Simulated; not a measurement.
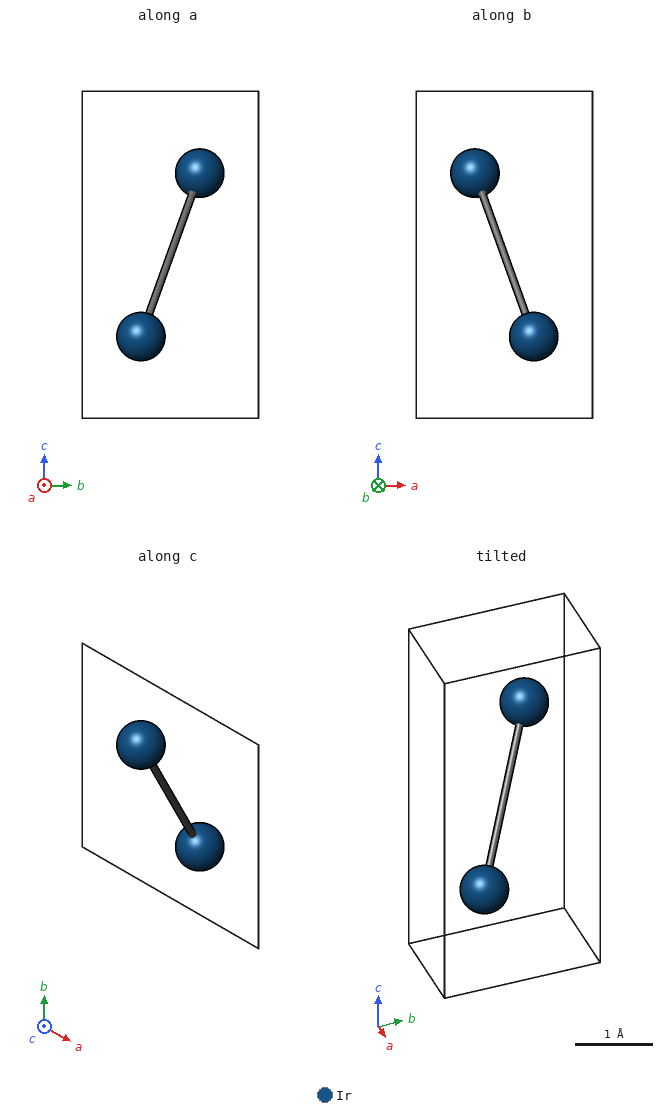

Ball-and-stick representation of a periodic structure, projected along the a axis, along the b axis, along the c axis and slightly off an axis. Thin lines show the conventional unit cell, with boundary atoms drawn in all their periodic places.

Lattice parameters: a = 2.676 Å, b = 2.676 Å, c = 4.294 Å, α = 90.00°, β = 90.00°, γ = 120.00°. Put a along x and b in the xy plane.

### Record the structure as a POSCAR file.

```
Ir
1.0
     2.676    0.000    0.000
    -1.338    2.317    0.000
     0.000    0.000    4.294
Ir
2
Direct
  0.3333 0.6667 0.7500
  0.6667 0.3333 0.2500
```

The initial geometry was a structure type filled with this element by a generator (whether the element takes this form wasn't checked). It was relaxed at fixed volume with DFT HSE06, scalar-relativistic, plane waves, PAW.

At this level of theory the cell isn't at rest (compressed, at 25 GPa), so its distances can differ from those at equilibrium, the more so the softer the solid.

Run time: the HSE06 fixed-volume relaxation behind this (2 atoms in its input) needed 48 s of wall time on 4 threads (processor not recorded). The program was a development build.
